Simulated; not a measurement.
Single-point calculation of DyS (part 1 of 3)

- system: DyS (2 atoms in the cell)
- method: DFT PBE+U, spin-orbit coupling, plane waves, PAW, Ueff = 5 eV on Dy atom 1 f

The structure was built on a prototype by a generator; it need not be a known phase. The run did not end well. It belongs to a series of runs on one base structure; here: random orbitals: harmonics, high filling. Figures and captions count atoms from 1; the log counts them from 0 in places.

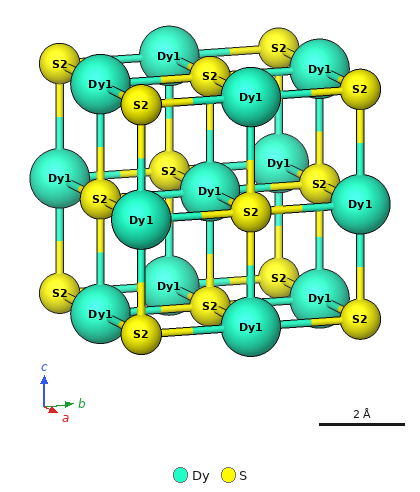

*The input geometry (ball-and-stick view of the cell 4 times as large as that of the calculation, set on its symmetry axes, seen slightly off an axis; atoms are numbered from 1 in the order of the input). An atom can appear more than once, as a periodic image.*

Near neighbours in the periodic cell (some may lie outside the picture): Dy has 6 S at 2.78 Å; S has 6 Dy at 2.78 Å.

### Input
```yaml
crystal:
  lattice:
    - [0.0, 2.78029192, 2.78029192]
    - [2.78029192, 0.0, 2.78029192]
    - [2.78029192, 2.78029192, 0.0]
  atoms:
    - { symbol: Dy, position: [0.5, 0.5, 0.5], spin: 5.0, spin_axis: [0.0, 0.0, 1.0] }
    - { symbol: S, position: [0.0, 0.0, 0.0] }
basis:
  ecutwfc: 420
  ecutrho_ratio: 4
kpoints:
  mp_grid: { grid: [6, 6, 6] }
hamiltonian:
  xc: pbe
  hubbard:
    sites:
      - { site: 0, l: f, u_eff: 5.0, starting_ns: [{ occupation_matrix: s0 }] }
    occupation_matrices:
      s0:
        spinor_matrix:
          - [[0.97, 0.0], [0.0, 0.0], [0.0, 0.0], [0.0, 0.0], [0.0, 0.0], [0.0, 0.0], [0.0, 0.0], [0.0, 0.0], [0.0, 0.0], [0.0, 0.0], [0.0, 0.0], [0.0, 0.0], [0.0, 0.0], [0.0, 0.0]]
          - [[0.0, 0.0], [0.97, 0.0], [0.0, 0.0], [0.0, 0.0], [0.0, 0.0], [0.0, 0.0], [0.0, 0.0], [0.0, 0.0], [0.0, 0.0], [0.0, 0.0], [0.0, 0.0], [0.0, 0.0], [0.0, 0.0], [0.0, 0.0]]
          - [[0.0, 0.0], [0.0, 0.0], [0.97, 0.0], [0.0, 0.0], [0.0, 0.0], [0.0, 0.0], [0.0, 0.0], [0.0, 0.0], [0.0, 0.0], [0.0, 0.0], [0.0, 0.0], [0.0, 0.0], [0.0, 0.0], [0.0, 0.0]]
          - [[0.0, 0.0], [0.0, 0.0], [0.0, 0.0], [0.97, 0.0], [0.0, 0.0], [0.0, 0.0], [0.0, 0.0], [0.0, 0.0], [0.0, 0.0], [0.0, 0.0], [0.0, 0.0], [0.0, 0.0], [0.0, 0.0], [0.0, 0.0]]
          - [[0.0, 0.0], [0.0, 0.0], [0.0, 0.0], [0.0, 0.0], [0.97, 0.0], [0.0, 0.0], [0.0, 0.0], [0.0, 0.0], [0.0, 0.0], [0.0, 0.0], [0.0, 0.0], [0.0, 0.0], [0.0, 0.0], [0.0, 0.0]]
          - [[0.0, 0.0], [0.0, 0.0], [0.0, 0.0], [0.0, 0.0], [0.0, 0.0], [0.97, 0.0], [0.0, 0.0], [0.0, 0.0], [0.0, 0.0], [0.0, 0.0], [0.0, 0.0], [0.0, 0.0], [0.0, 0.0], [0.0, 0.0]]
          - [[0.0, 0.0], [0.0, 0.0], [0.0, 0.0], [0.0, 0.0], [0.0, 0.0], [0.0, 0.0], [0.97, 0.0], [0.0, 0.0], [0.0, 0.0], [0.0, 0.0], [0.0, 0.0], [0.0, 0.0], [0.0, 0.0], [0.0, 0.0]]
          - [[0.0, 0.0], [0.0, 0.0], [0.0, 0.0], [0.0, 0.0], [0.0, 0.0], [0.0, 0.0], [0.0, 0.0], [0.02, 0.0], [0.0, 0.0], [0.0, 0.0], [0.0, 0.0], [0.0, 0.0], [0.0, 0.0], [0.0, 0.0]]
          - [[0.0, 0.0], [0.0, 0.0], [0.0, 0.0], [0.0, 0.0], [0.0, 0.0], [0.0, 0.0], [0.0, 0.0], [0.0, 0.0], [0.02, 0.0], [0.0, 0.0], [0.0, 0.0], [0.0, 0.0], [0.0, 0.0], [0.0, 0.0]]
          - [[0.0, 0.0], [0.0, 0.0], [0.0, 0.0], [0.0, 0.0], [0.0, 0.0], [0.0, 0.0], [0.0, 0.0], [0.0, 0.0], [0.0, 0.0], [0.97, 0.0], [0.0, 0.0], [0.0, 0.0], [0.0, 0.0], [0.0, 0.0]]
          - [[0.0, 0.0], [0.0, 0.0], [0.0, 0.0], [0.0, 0.0], [0.0, 0.0], [0.0, 0.0], [0.0, 0.0], [0.0, 0.0], [0.0, 0.0], [0.0, 0.0], [0.02, 0.0], [0.0, 0.0], [0.0, 0.0], [0.0, 0.0]]
          - [[0.0, 0.0], [0.0, 0.0], [0.0, 0.0], [0.0, 0.0], [0.0, 0.0], [0.0, 0.0], [0.0, 0.0], [0.0, 0.0], [0.0, 0.0], [0.0, 0.0], [0.0, 0.0], [0.97, 0.0], [0.0, 0.0], [0.0, 0.0]]
          - [[0.0, 0.0], [0.0, 0.0], [0.0, 0.0], [0.0, 0.0], [0.0, 0.0], [0.0, 0.0], [0.0, 0.0], [0.0, 0.0], [0.0, 0.0], [0.0, 0.0], [0.0, 0.0], [0.0, 0.0], [0.02, 0.0], [0.0, 0.0]]
          - [[0.0, 0.0], [0.0, 0.0], [0.0, 0.0], [0.0, 0.0], [0.0, 0.0], [0.0, 0.0], [0.0, 0.0], [0.0, 0.0], [0.0, 0.0], [0.0, 0.0], [0.0, 0.0], [0.0, 0.0], [0.0, 0.0], [0.02, 0.0]]
    ns_hold: { iters: 12 }
scf:
  occupations: { method: gaussian, width: 0.05 }
  lower_state_search: "off"
  max_iter: 150
output:
  forces: true
  stress: true
  eigenvalues: true
  populations: true
  hubbard: { sites: [{ site: 0, l: f }] }
magnetization:
  noncollinear: true
  spin_orbit: true
```

Hardware: 2 threads of Arm Neoverse N1, 16 GiB of memory available, shared host.

Launch command:
```bash
dft run input.yaml --threads 2 --pin off --max-ram 3072MiB --backend cpu --events-out ev --progress --plain --runs-dir out
```

### Log
```
Warning: crystal.symmetry: narrowed to the stabiliser of the occupation matrices — unitary ops 8 → 4, anti-unitary 8 → 4; lowered by the specified shell (site 0, l: f); largest admitted image defect 4.4e-16, smallest excluded 9.5e-1 — at a splitting's scale: the group the occupation matrices' own texture admits
Warning: output.stress: scf.convergence.dr2_threshold = 1e-7 eV (the SCF's general default) is looser than the 2e-10 eV advised for a printed stress (1e-10 eV for each atom of the cell: 2). What an SCF threshold leaves in a stress goes as its square root, and in the free energy as the threshold itself, and one threshold admits the most on a small cell: of the crystals measured, under no hybrid functional and no lock of the moments, on runs that ended without the residual-converged pass, on stresses that held no estimate of that error, the worst erred by over 100 MPa in a component at 1e-7 eV an atom and by under 5 at 1e-10. Set scf.convergence.dr2_threshold to 2e-10 eV or tighter. The threshold is an SCF's pass mark: one that does not reach it within its budget of iterations ends unconverged, or closes short of it on a stop that the run arms, and scf.convergence.dr2_threshold's page says what that costs each kind of run
Dy: projections on atomic orbitals take those of the free atom [Kr 4d10] 4f10 5s2 5p6 5d0 6s2, of charge +0.00 (hamiltonian.pseudopotentials.projection_atoms); the dataset's partial waves leave at most 3.6e-4 of an orbital's norm unspanned inside its sphere
S: projections on atomic orbitals take those of the free atom [Ne] 3s2 3p4, of charge +0.00 (hamiltonian.pseudopotentials.projection_atoms); the dataset's partial waves leave at most 1.5e-11 of an orbital's norm unspanned inside its sphere
band count auto-derived: 38, from the close of a first SCF at 34 (N_el = 26.0; filled up to band 26; 34 by the electrons, moments and atoms)
Engine: dft, aarch64-unknown-linux-gnu
Pseudopotentials: kind: paw_fr
Pseudopotential: Dy, paw_fr, valence charge 20, recommended cutoff 420 eV (normal), Dy.paw#standard-fr
Pseudopotential: S, paw_fr, valence charge 6, recommended cutoff 420 eV (normal), S.paw#standard-fr
Functional definition: PBE
  parameter kappa = 0.804
  parameter beta = 0.06672455060314922
  exchange = pbe_x(kappa = kappa, mu = beta*pi^2/3)
  correlation = pbe_c(beta = beta)
Crystal: 2 atoms, lattice volume = 42.983 Å³
Basis set: ecut = 420 eV, 869 PW (Γ), exchange–correlation on 54×54×54 points (8 copies of the dense FFT grid, shifted against one another)
Bands: 34, of which v1, the nominal top of the filled ones, is band 26 counted from 1 (25 counted from 0)
Symmetry: 4 space group operations + 4 with time reversal
k-points: 46 of 216 (time reversal used)
Projection manifold: j_resolved (fully-relativistic pseudo-atomic orbitals)
Non-local potential: Dy, projectors of the file, l = 0: 3, l = 1: 4, l = 2: 4, l = 3: 6
Non-local potential: S, projectors of the file, l = 0: 2, l = 1: 4, l = 2: 4
PAW form: soft (Blöchl's): semilocal exchange-correlation on the pseudo side does not see the compensation charge
PAW one-centre angular grid: Dy, 590 points (default); XC on 64 Gauss nodes
PAW one-centre angular grid: S, 110 points (default); XC on 64 Gauss nodes
Initial density: superposition of atomic densities (chi_scale 0.1, normalization cell, long waves kept (reshape's long-wave potential 0.00 eV rms))
Starting moments: Σ|m| = 5 μB on 1 of 2 sites
Initial wavefunctions: pseudopotential atomic-orbital guess
Functional: x = pbe(κ = 0.804, μ = 0.2195149727645171), c = pbe(β = 0.06672455060314922)
iter 1 solved again at ethr=1.91e-3 eV; its pass at ethr=3.10e-3 eV (dr2=4.95e-1 eV) is discarded
```

Time and hardware: the run behind this (2 atoms in its input) was stopped at its time limit after 3.2 min of wall time on 2 threads of Arm Neoverse N1. The machine was shared, so the time is rough. The program was a development build.
